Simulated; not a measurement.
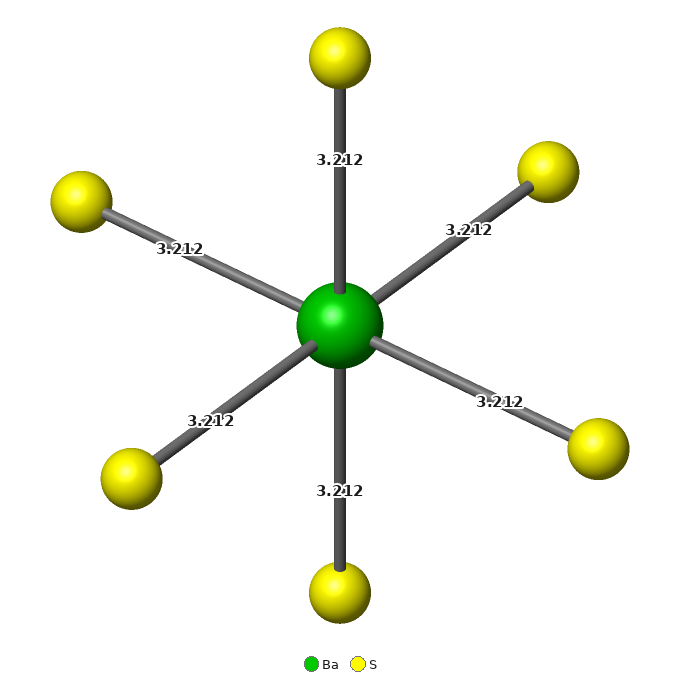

The surroundings of site Ba1 (at 0.000, 0.000, 0.000) in BaS (Fm-3m, No. 225), with bond lengths in Å.

The cell is taken from the input geometry of an electronic-structure calculation (not necessarily at equilibrium); the starting structure was generated, so it need not be a known form of this composition.

```
Ba S
1.0
     6.42359    0.00000    0.00000
     0.00000    6.42359    0.00000
     0.00000    0.00000    6.42359
Ba S
4 4
Direct
  0.00000 0.00000 0.00000
  0.00000 0.50000 0.50000
  0.50000 0.00000 0.50000
  0.50000 0.50000 0.00000
  0.50000 0.00000 0.00000
  0.50000 0.50000 0.50000
  0.00000 0.00000 0.50000
  0.00000 0.50000 0.00000
```

Bond valence s = exp((R0 − d)/b), R0 fitted to published crystal structures with b = 0.37 Å; R0 in Å: Ba2+–S 2.758.

> Calculate the bond-valence sum of Ba1 from the bonds drawn.

6 × 0.293 = 1.76 v.u., against a formal valence of 2: underbonded (bonds long for this ion) by 0.24.

> And over the whole structure?

```json
{"site": "Ba1", "x, y, z": "0.000, 0.000, 0.000", "formal valence": "+2", "bond-valence sum": "1.76", "difference": "-0.24"}
{"site": "S1", "x, y, z": "0.500, 0.000, 0.000", "formal valence": "−2", "bond-valence sum": "1.76", "difference": "-0.24"}
```

These sums include all anions within 5 Å. The global instability index (root mean square of the differences over all atoms) is 0.24 v.u.: above 0.2, which by the usual rule of thumb marks a strained structure, or a parameter that doesn't suit the bond. The cell was not relaxed for this table, and a volume that is off by a few per cent shifts all sums together.

The calculation behind this (2 atoms in its input) took 6.6 s of wall time on 2 threads of Arm Neoverse V1. Command: `dft run input.yaml --threads 2 --pin off --max-ram 3686MiB --backend cpu --events-out ev --progress --plain --runs-dir out`. The host was shared with other jobs. The program was a development build.
